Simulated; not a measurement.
Geometry relaxation, with input and output: B4N4O (part 1 of 3)

- system: B4N4O (slab, 9 atoms in the cell)
- method: DFT PBE+D3(BJ), scalar-relativistic, plane waves, PAW, PAW set soft_1, spin-polarised

The input holds or restrains some coordinates. Forces given for the steps count only the free coordinates. Figures and captions count atoms from 1; the log counts them from 0 in places.

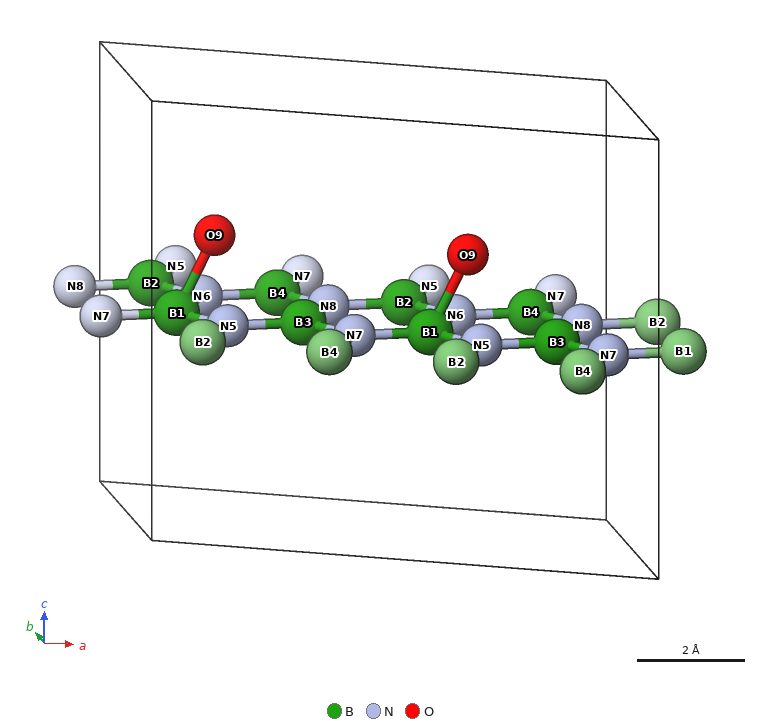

*The input geometry (ball-and-stick view of the 2 × 1 repeat of the cell, with the vacuum cut short, seen slightly off an axis; neighbours outside the cell are drawn fainter; atoms are numbered from 1 in the order of the input). An atom can appear more than once, as a periodic image.*

Near neighbours in the periodic cell (some may lie outside the picture): B has 3 N at 1.45 Å and 1 O at 1.63 Å; B has 3 N at 1.45 Å; N has 3 B at 1.45 Å; O has 1 B at 1.63 Å.

The input
```yaml
crystal:
  lattice:
    - [5.0163563794, 1.0e-10, 0.0]
    - [-2.5081781898, 4.344292059, 0.0]
    - [0.0, 0.0, 15.5]
  atoms:
    - { symbol: B, position: [0.1666666667, 0.3333333333, 0.2580645161] }
    - { symbol: B, position: [0.1666666667, 0.8333333333, 0.2580645161] }
    - { symbol: B, position: [0.6666666667, 0.3333333333, 0.2580645161] }
    - { symbol: B, position: [0.6666666667, 0.8333333333, 0.2580645161] }
    - { symbol: "N", position: [0.3333333333, 0.1666666667, 0.2580645161] }
    - { symbol: "N", position: [0.3333333333, 0.6666666667, 0.2580645161] }
    - { symbol: "N", position: [0.8333333333, 0.1666666667, 0.2580645161] }
    - { symbol: "N", position: [0.8333333333, 0.6666666667, 0.2580645161] }
    - { symbol: O, position: [0.3333333333, 0.4166666667, 0.3520729544], spin: 2.0 }
basis:
  ecutwfc: 420
kpoints:
  mp_grid: { grid: [6, 6, 1] }
hamiltonian:
  xc: pbe
  pseudopotentials: { kind: paw, paw: { folder: soft_1 } }
  dispersion: d3bj
scf:
  occupations: { method: gaussian, width: 0.05 }
output:
  forces: true
  eigenvalues: true
  populations: true
magnetization:
  spin_polarized: true
relax:
  adjacent_minimum: "off"
  f_tol: 0.025
  max_steps: 16
  constraints: [{ sites: [0, 1, 2, 3, 4, 5, 6, 7] }, { sites: [8], fix: xy }]
efield:
  axis: 3
  dipole_correction: true
  ramp_width: 0.04
```

Command:
```bash
dft run input.yaml --threads 1 --pin off --max-ram 3072MiB --backend cpu --events-out ev --progress --plain --runs-dir out
```

Output
```
Engine: dft, x86_64-unknown-linux-gnu
Pseudopotentials: kind: paw
Pseudopotential: B, paw, valence charge 3, recommended cutoff 420 eV (normal), [file]
Pseudopotential: N, paw, valence charge 5, recommended cutoff 420 eV (normal), [file]
Pseudopotential: O, paw, valence charge 6, recommended cutoff 420 eV (normal), [file]
Functional definition: PBE
  parameter kappa = 0.804
  parameter beta = 0.06672455060314922
  exchange = pbe_x(kappa = kappa, mu = beta*pi^2/3)
  correlation = pbe_c(beta = beta)
Crystal: 9 atoms, lattice volume = 337.784 Å³
Basis set: ecut = 420 eV, 6645 PW (Γ), exchange–correlation on 72×72×216 points (8 copies of the dense FFT grid, shifted against one another)
Bands: 29, of which v1, the nominal top of the filled ones, is band 19 counted from 1 (18 counted from 0)
Symmetry: 2 space group operations
k-points: 13 of 36 (time reversal used)
Non-local potential: B, projectors of the file, l = 0: 2, l = 1: 2, l = 2: 1
Non-local potential: N, projectors of the file, l = 0: 2, l = 1: 2, l = 2: 1
Non-local potential: O, projectors of the file, l = 0: 2, l = 1: 2, l = 2: 1
PAW form: soft (Blöchl's): semilocal exchange-correlation on the pseudo side does not see the compensation charge
PAW one-centre angular grid: B, 110 points (default); XC on 64 Gauss nodes
PAW one-centre angular grid: N, 110 points (default); XC on 64 Gauss nodes
PAW one-centre angular grid: O, 110 points (default); XC on 64 Gauss nodes
Initial density: superposition of atomic densities (neutral atoms: chi_scale 0, normalization atom)
Starting moments: Σ|m| = 2 μB on 1 of 9 sites
Initial wavefunctions: pseudopotential atomic-orbital guess
Functional: x = pbe(κ = 0.804, μ = 0.2195149727645171), c = pbe(β = 0.06672455060314922)
SCF iter   1: F=—  HF=-2738.247610 eV  |F-HF|=—  |Δ(HF+E_count)|=         —  Δρ=4.10e-2 (↑4.10e-2 ↓4.01e-2)  dr2=2.09e1  dr2_m=4.01e-1  M=2.000 μB ∫|m|=2.071 μB  β_m=0.30  ethr=3.10e-3  p=-0.000 e·Å  D=-3.71e-7 V/Å  ΔV_dip=0.00 eV  dr2_dipole=4.13e-3  V_vac-E_F(+/−)=9.05/9.05 eV  ⟨swp⟩=9.0  Hψ=4599  notcnv=0  defer=9
efield: sawtooth ramp at fractional position 0.7851 (placed from the atoms, in the widest stretch of the axis that holds none; the zero of the levels goes with the place), width 0.0400; the density the first Hamiltonian is built on has a dipole p = -0.000 e·Å; the dipole correction subtracts the counter field D = -3.71e-7 V/Å, which shifts the + side's vacuum level by +0.00 eV against the − side's; the planar-averaged density in the ramp window peaks in size at 2.7e-6 e/Å³
preconditioner: auto → Resta (q_TF=auto, 1.896 Å⁻¹)  ε∞=1.6  [insulator: Δε(μ)=0.705 eV  Ē_g=16.514 eV  σ=0.050 eV  W_gap=1.00  n_scr=50 (ndim 8)  ℏωp=12.5 eV  f_vac=0.695  D(μ)=0.00/eV (n_scr^D=0)  ε∞_Penn≈1.6  vacuum switching on, ρ_ref=2.0e-2 e/Å³]
spin=Collinear: Resta preconditioning applied to the charge; magnetization (m = ρ↑ − ρ↓) channel mixes plain (no charge-response kernel on spin).
SCF iter   2: F=—  HF=-2732.925038 eV  |F-HF|=—  |Δ(HF+E_count)|=    5.32e0  Δρ=2.59e-2 (↑1.93e-2 ↓2.59e-2)  dr2=4.36e0  dr2_m=4.46e-1  M=1.999 μB ∫|m|=2.055 μB  β_m=0.30  ethr=3.10e-3  p=0.021 e·Å  D=1.13e-2 V/Å  ΔV_dip=-0.17 eV  dr2_dipole=7.77e-2  V_vac-E_F(+/−)=7.63/7.81 eV  ⟨swp⟩=4.2  Hψ=2146  notcnv=0  defer=121  κ⁻¹=1.0e0(r=1)
SCF iter   3: F=—  HF=-2731.969279 eV  |F-HF|=—  |Δ(HF+E_count)|=   9.56e-1  Δρ=1.32e-2 (↑1.27e-2 ↓1.32e-2)  dr2=1.24e0  dr2_m=1.50e-1  M=2.000 μB ∫|m|=2.058 μB  β_m=0.30  ethr=3.10e-3  p=-0.121 e·Å  D=-6.49e-2 V/Å  ΔV_dip=1.01 eV  dr2_dipole=2.78e-3  V_vac-E_F(+/−)=6.92/5.91 eV  ⟨swp⟩=3.3  Hψ=1665  notcnv=0  defer=93  κ⁻¹=2.1e-1(r=2)
SCF iter   4: F=—  HF=-2731.745896 eV  |F-HF|=—  |Δ(HF+E_count)|=   2.23e-1  Δρ=1.05e-2 (↑7.72e-3 ↓1.05e-2)  dr2=3.04e-1  dr2_m=1.32e-1  M=2.000 μB ∫|m|=2.059 μB  β_m=0.30  ethr=3.10e-3  p=-0.124 e·Å  D=-6.64e-2 V/Å  ΔV_dip=1.03 eV  dr2_dipole=2.46e-3  V_vac-E_F(+/−)=6.42/5.39 eV  ⟨swp⟩=3.5  Hψ=1318  notcnv=0  defer=92  κ⁻¹=1.5e-2(r=3)
SCF iter   5: F=—  HF=-2731.722944 eV  |F-HF|=—  |Δ(HF+E_count)|=   2.30e-2  Δρ=5.09e-3 (↑5.09e-3 ↓4.82e-3)  dr2=1.15e-2  dr2_m=7.04e-2  M=2.000 μB ∫|m|=2.060 μB  β_m=0.30  ethr=8.00e-4  p=-0.167 e·Å  D=-8.96e-2 V/Å  ΔV_dip=1.39 eV  dr2_dipole=9.02e-6  V_vac-E_F(+/−)=6.17/4.78 eV  ⟨swp⟩=4.2  Hψ=1683  notcnv=0  defer=88  κ⁻¹=1.8e-4(r=4)
SCF iter   6: F=—  HF=-2731.746103 eV  |F-HF|=—  |Δ(HF+E_count)|=   2.32e-2  Δρ=4.02e-3 (↑3.55e-3 ↓4.02e-3)  dr2=4.81e-3  dr2_m=4.34e-2  M=2.000 μB ∫|m|=2.062 μB  β_m=0.30  ethr=3.03e-5  p=-0.173 e·Å  D=-9.28e-2 V/Å  ΔV_dip=1.44 eV  dr2_dipole=2.34e-4  V_vac-E_F(+/−)=6.21/4.77 eV  ⟨swp⟩=2.5  Hψ=1271  notcnv=0  defer=88  κ⁻¹=1.5e-4(r=5)
SCF iter   7: F=—  HF=-2731.758383 eV  |F-HF|=—  |Δ(HF+E_count)|=   1.23e-2  Δρ=2.92e-3 (↑2.65e-3 ↓2.92e-3)  dr2=1.23e-3  dr2_m=2.38e-2  M=2.000 μB ∫|m|=2.064 μB  β_m=0.30  ethr=1.27e-5  p=-0.180 e·Å  D=-9.66e-2 V/Å  ΔV_dip=1.50 eV  dr2_dipole=5.05e-5  V_vac-E_F(+/−)=6.25/4.75 eV  ⟨swp⟩=2.4  Hψ=1157  notcnv=0  defer=88  κ⁻¹=1.1e-5(r=6)
SCF iter   8: F=—  HF=-2731.764963 eV  |F-HF|=—  |Δ(HF+E_count)|=   6.58e-3  Δρ=2.10e-3 (↑2.03e-3 ↓2.10e-3)  dr2=9.00e-5  dr2_m=1.32e-2  M=2.000 μB ∫|m|=2.066 μB  β_m=1.20  ethr=3.24e-6  p=-0.183 e·Å  D=-9.83e-2 V/Å  ΔV_dip=1.52 eV  dr2_dipole=2.09e-6  V_vac-E_F(+/−)=6.26/4.74 eV  ⟨swp⟩=2.0  Hψ=1169  notcnv=0  defer=88
Mixer restart at iter 8: flushing history
spin-set hold released at iteration 8 (site moments contracting): the magnetisation degrees of freedom join the quasi-Newton model from the next iteration; the mixer history was flushed
SCF iter   9: F=—  HF=-2731.772267 eV  |F-HF|=—  |Δ(HF+E_count)|=   7.30e-3  Δρ=6.35e-4 (↑1.95e-4 ↓6.35e-4)  dr2=2.55e-3  dr2_m=2.36e-4  M=2.000 μB ∫|m|=2.073 μB  β_m=1.20  ethr=4.11e-8  p=-0.184 e·Å  D=-9.86e-2 V/Å  ΔV_dip=1.53 eV  dr2_dipole=1.80e-4  V_vac-E_F(+/−)=6.27/4.74 eV  ⟨swp⟩=21.7  Hψ=7056  notcnv=0  κ⁻¹=1.0e0(r=1)
density mixer auto → broyden: gapped, with many states about μ (density of states about μ 0.48 of a free-electron gas's, 50 screened modes)
SCF iter  10: F=—  HF=-2731.772633 eV  |F-HF|=—  |Δ(HF+E_count)|=   3.66e-4  Δρ=2.27e-4 (↑2.27e-4 ↓2.08e-4)  dr2=1.99e-4  dr2_m=2.63e-5  M=2.000 μB ∫|m|=2.073 μB  β_m=1.20  ethr=2.37e-7  p=-0.189 e·Å  D=-1.01e-1 V/Å  ΔV_dip=1.57 eV  dr2_dipole=3.72e-8  V_vac-E_F(+/−)=6.28/4.71 eV  ⟨swp⟩=3.2  Hψ=1463  notcnv=0  κ⁻¹=2.2e-1(r=2)
SCF iter  11: F=—  HF=-2731.773171 eV  |F-HF|=—  |Δ(HF+E_count)|=   5.38e-4  Δρ=1.33e-4 (↑1.33e-4 ↓1.28e-4)  dr2=8.42e-5  dr2_m=1.83e-6  M=2.000 μB ∫|m|=2.073 μB  β_m=1.20  ethr=2.37e-7  p=-0.189 e·Å  D=-1.01e-1 V/Å  ΔV_dip=1.57 eV  dr2_dipole=4.75e-7  V_vac-E_F(+/−)=6.28/4.71 eV  ⟨swp⟩=2.0  Hψ=1238  notcnv=0  κ⁻¹=2.5e-3(r=3)
SCF iter  12: F=—  HF=-2731.773705 eV  |F-HF|=—  |Δ(HF+E_count)|=   5.33e-4  Δρ=6.33e-5 (↑4.00e-5 ↓6.33e-5)  dr2=2.75e-5  dr2_m=1.44e-6  M=2.000 μB ∫|m|=2.072 μB  β_m=1.20  ethr=2.22e-7  p=-0.189 e·Å  D=-1.01e-1 V/Å  ΔV_dip=1.57 eV  dr2_dipole=1.62e-6  V_vac-E_F(+/−)=6.29/4.71 eV  ⟨swp⟩=2.0  Hψ=1152  notcnv=0  κ⁻¹=6.8e-4(r=4)
SCF iter  13: F=—  HF=-2731.773806 eV  |F-HF|=—  |Δ(HF+E_count)|=   1.01e-4  Δρ=1.04e-5 (↑9.12e-6 ↓1.04e-5)  dr2=4.79e-7  dr2_m=2.90e-8  M=2.000 μB ∫|m|=2.072 μB  β_m=1.20  ethr=4.11e-8  p=-0.190 e·Å  D=-1.02e-1 V/Å  ΔV_dip=1.58 eV  dr2_dipole=2.97e-9  V_vac-E_F(+/−)=6.29/4.71 eV  ⟨swp⟩=12.6  Hψ=3963  notcnv=0  κ⁻¹=7.9e-5(r=5)
SCF iter  14: F=-2731.773810 eV  HF=-2731.773808 eV  |F-HF|=1.55e-6  |Δ(HF+E_count)|=   2.62e-6  Δρ=5.95e-6 (↑5.95e-6 ↓5.84e-6)  dr2=1.64e-7  dr2_m=5.00e-9  M=2.000 μB ∫|m|=2.072 μB  ethr=1.26e-9  p=-0.190 e·Å  D=-1.02e-1 V/Å  ΔV_dip=1.58 eV  dr2_dipole=3.11e-12  V_vac-E_F(+/−)=6.29/4.71 eV  ⟨swp⟩=4.1  Hψ=2530  notcnv=0
SCF 1 converged in 14 iterations: F = -2731.773810 eV  dr2 = 1.64e-7
  greatest PAW one-centre occupation: 0.898 electrons in one spin orbital (limit 2), on the O atom at site 8 (counted from 0), in its partial waves of l = 0
relax step   1: F+E_penalty+E_count = -2731.77380973 eV  Δ(F+E_penalty+E_count) = +0.000e0 eV  max|allowed force component| = 3.803e0 eV/Å  Δτ_max = 0.0000 Å  (14 SCF iters, dr2 threshold 1.56e-5 eV, accepted)
Initial density: handed on by an earlier stage of this run
Starting moments: Σ|m| = 2 μB on 1 of 9 sites; this step starts from the density that it was given
Initial wavefunctions: those handed on with the density
iter 1 solved again at ethr=1.26e-4 eV; its pass at ethr=3.10e-3 eV (dr2=4.77e-2 eV) is discarded
```

Timing: the PBE+D3(BJ) relaxation behind this (9 atoms in its input) took 2.2 min on one thread of Intel Xeon Platinum 8259CL (Skylake/Cascade Lake), with a peak memory of 0.62 GiB. The host was shared, so the time is rough. The program was a development build.
